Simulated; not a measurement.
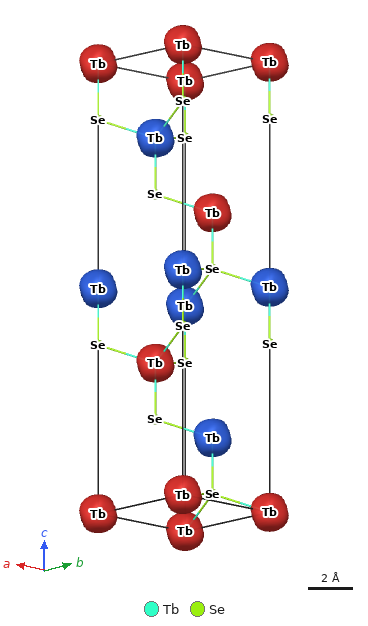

Figure. TbSe. Isosurfaces of the spin density at +0.2 (red) and −0.2 e/Å³ (blue), seen at an oblique angle. Sticks mark near contacts.

Space group F-43m (the run itself found R3m); started from the zincblende prototype, which need not be the ambient phase; the SCF solution may not be the lowest one; Hubbard U of 6 eV on Tb f only; spin-polarised.

These are results of DFT PBE+U, scalar-relativistic, plane waves, PAW, not measurements.

```cif
data_structure
_symmetry_space_group_name_H-M 'P 1'
_symmetry_Int_Tables_number 1
_cell_length_a 4.5526
_cell_length_b 4.5526
_cell_length_c 22.3031
_cell_angle_alpha 90.000
_cell_angle_beta 90.000
_cell_angle_gamma 120.000
_cell_volume 400.33
loop_
_atom_site_label
_atom_site_type_symbol
_atom_site_fract_x
_atom_site_fract_y
_atom_site_fract_z
_atom_site_occupancy
Tb1 Tb 0.33333 0.66667 0.66667 1
Tb2 Tb 0.66667 0.33333 0.33333 1
Tb3 Tb 0.00000 0.00000 0.00000 1
Se1 Se 0.66667 0.33333 0.70833 1
Se2 Se 0.00000 0.00000 0.37500 1
Se3 Se 0.33333 0.66667 0.04167 1
Tb4 Tb 0.66667 0.33333 0.83333 1
Tb5 Tb 0.00000 0.00000 0.50000 1
Tb6 Tb 0.33333 0.66667 0.16667 1
Se4 Se 0.00000 0.00000 0.87500 1
Se5 Se 0.33333 0.66667 0.54167 1
Se6 Se 0.66667 0.33333 0.20833 1
```

Question: Which atoms carry the moments, and with what signs?

Answer: The largest spin moments sit on Tb: +6.1 μB (×3) and −6.1 μB (×3) in one cell of 12 atoms: antiferromagnetic in this solution, which needn't be the ground state, with some nearest magnetic neighbours parallel and some opposed. The cell of the calculation (4 atoms) carries 0.0 μB of net spin moment.

Run time: the PBE+U single point behind this (4 atoms in its input) took 48 s on 2 threads of Arm Neoverse V2, with a peak memory of 0.71 GiB. The command was `dft run input.yaml --threads 2 --pin off --max-ram 2662MiB --backend cpu --events-out ev --progress --plain --runs-dir out`. The host was shared, and the program was a development build.
